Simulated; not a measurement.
Input

```
crystal:
  lattice:
    - [2.3543852328, -2.4860506221, 0.0]
    - [2.3543852328, 2.4860506221, 0.0]
    - [0.0, 0.0, 13.7754246372]
  atoms:
    - { symbol: P, position: [0.6061612837, 0.3938387163, 0.0705650404] }
    - { symbol: P, position: [0.3938387163, 0.6061612837, 0.9294349596] }
    - { symbol: P, position: [0.3938387163, 0.6061612837, 0.5705650404] }
    - { symbol: P, position: [0.6061612837, 0.3938387163, 0.4294349596] }
    - { symbol: P, position: [0.8966497199, 0.1033502801, 0.25] }
    - { symbol: P, position: [0.1033502801, 0.8966497199, 0.75] }
    - { symbol: Ga, position: [0.8992772765, 0.1007227235, 0.5920667605] }
    - { symbol: Ga, position: [0.1007227235, 0.8992772765, 0.4079332395] }
    - { symbol: Ga, position: [0.1007227235, 0.8992772765, 0.0920667605] }
    - { symbol: Ga, position: [0.8992772765, 0.1007227235, 0.9079332395] }
    - { symbol: Ga, position: [0.420128567, 0.579871433, 0.25] }
    - { symbol: Ga, position: [0.579871433, 0.420128567, 0.75] }
basis:
  ecutwfc: 420
kpoints:
  mp_grid: { grid: [10, 10, 4] }
hamiltonian:
  xc: pbe
scf:
  occupations: { method: fermi_dirac, width: 0.1 }
output:
  forces: true
  stress: true
  eigenvalues: true
  write_density: true
  write_potential: true
  elf: true
  volumetric_format: npy
relax:
  adjacent_minimum: "off"
  f_tol: 0.002
  max_steps: 60
  cell: { stress_tol: 0.02, p_target: 30.7 }
```

Run with:

```sh
dft run input.yaml --threads 4 --pin off --max-ram 10240MiB --backend cpu --events-out ev --progress --plain --runs-dir out
```

Below, planes, directions and counts refer to the conventional cell (a = 4.73 Å, b = 4.99 Å, c = 13.67 Å, α = 90.00°, β = 90.00°, γ = 90.00°).

The fields are those of the relaxed geometry.

Space group Cmcm; computed pressure about 31 GPa in this cell.

Level of theory: DFT PBE, scalar-relativistic, plane waves, PAW.

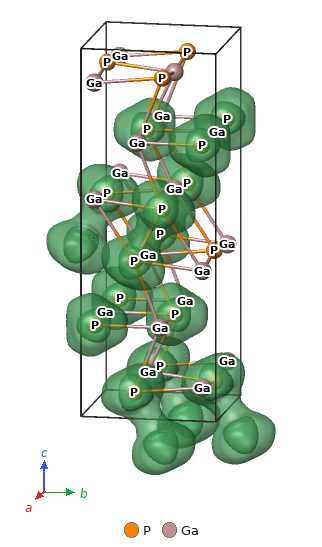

GaP. Isosurface of the electron localisation function at 0.65 (green), seen slightly off an axis. Only the valence region is drawn (cores and ρ < 0.01 e/Å³ removed). Sticks mark near contacts.

Core electrons are frozen (PAW), and the valence fields are smoothed inside the atomic spheres.

What do the ELF domains correspond to?

Answer. The surface consists of four regions between bonded P–P atoms and four regions on P in which the atom's valence shell and bonds are merged, counted in one cell of 24 atoms. Regions shared between cells count once.

Values along some short contacts:
P–P (2.21 Å): the ELF peaks at about 0.85 between the atoms. Ga–P (2.37 Å): the ELF peaks at about 0.85 in the valence shell of P, 0.9 Å from its nucleus, and is about 0.70 at the midpoint.

Metal or insulator at this level of theory?

Answer. It is metallic or semimetallic at this level of theory: no gap opens.

The PBE cell relaxation behind this (12 atoms in its input) took 2.2 min of wall time on 4 threads of Arm Neoverse V1, with a peak memory of 1.1 GiB. The host was shared with other jobs. The program was a development build.
